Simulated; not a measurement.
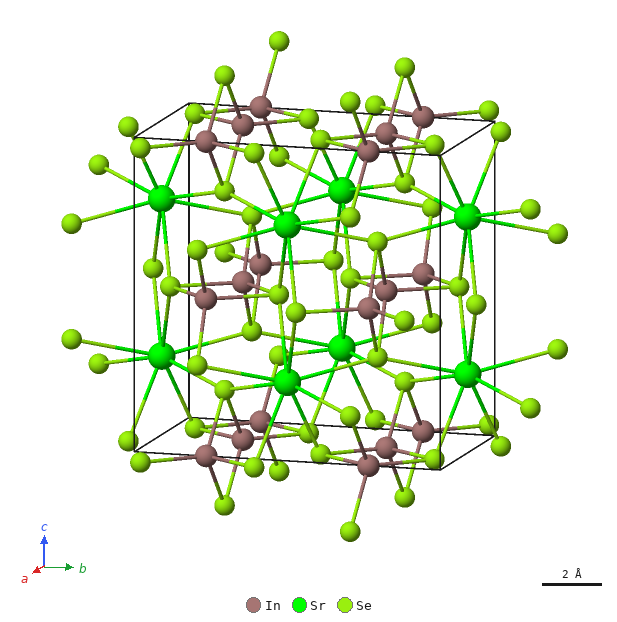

An orthographic ball-and-stick view of the structure, slightly off an axis. The outline marks the conventional unit cell. A few atoms beyond the faces are included. Cell: a = 6.37 Å, b = 10.97 Å, c = 10.99 Å, α = 90.00°, β = 90.00°, γ = 90.00°.

About the cell: it is a generated cell, made by putting these elements into a known structure type (the compound may or may not exist in this form), and it is unrelaxed. An electronic-structure calculation with the program was run on it.

Caption:

Answer. Formula: SrIn$_{2}$Se$_{4}$. The structure has Cccm (No. 66) symmetry and a base-centred orthorhombic lattice. The cell comprises 4 formula units: 4 Sr, 8 In, 16 Se. Each In atom has four Se in a distorted tetrahedral arrangement at about 2.5 to 2.6 Å around it. The Sr atoms are each bonded to eight Se at about 3.2 to 3.3 Å. The neighbours of Se are two In and two Sr (about 2.5 to 2.6 Å to In, 3.2 to 3.3 Å to Sr). With all bonds counted the structure is a three-dimensional framework. Leaving out the bonds to Sr, what remains is InSe2 chains along [100].

Level of theory and settings: unnamed code, DFT, PAW plane waves, PBEsol, wavefunction cutoff 420 eV, k-points about 0.23 Å⁻¹ apart, Gaussian smearing of 0.021 eV, no spin polarisation.

What does the calculation say: metal or gapped?

Answer. A semiconductor at this level, with a gap of 1.70 eV on the k-mesh.

State the Bader charges by element.

Answer. Sr +1.48 e; In +0.97 e; Se -0.86 e.

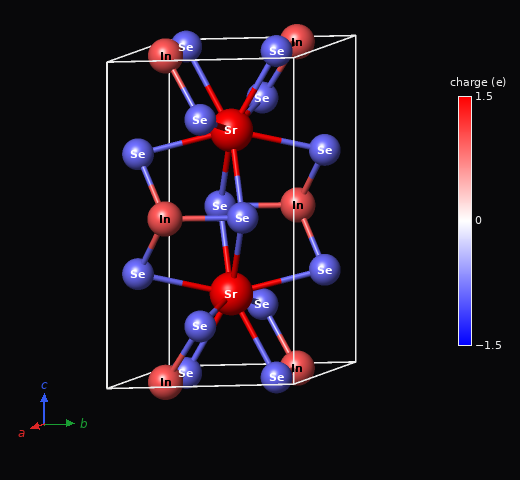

The atoms coloured by those charges. The run's cell of 14 atoms is drawn, so axes and origin can differ from the first picture.

Does this geometry sit at a stationary point of the energy?

Answer. No. The largest force is 0.34 eV/Å, on Se. The pressure is 2.8 GPa, so the cell would expand. The stress isn't hydrostatic: its largest component is 5.5 GPa in size.

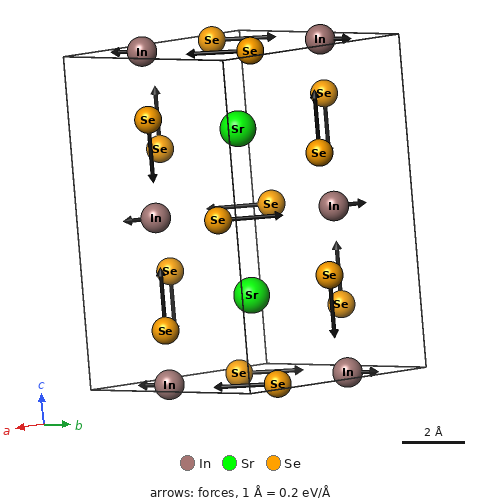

The forces as arrows. The run's cell of 14 atoms is drawn, so axes and origin can differ from the first picture.

The run behind this (14 atoms in its input) needed 6 min of wall time on one thread (processor not recorded). The program was a development build.
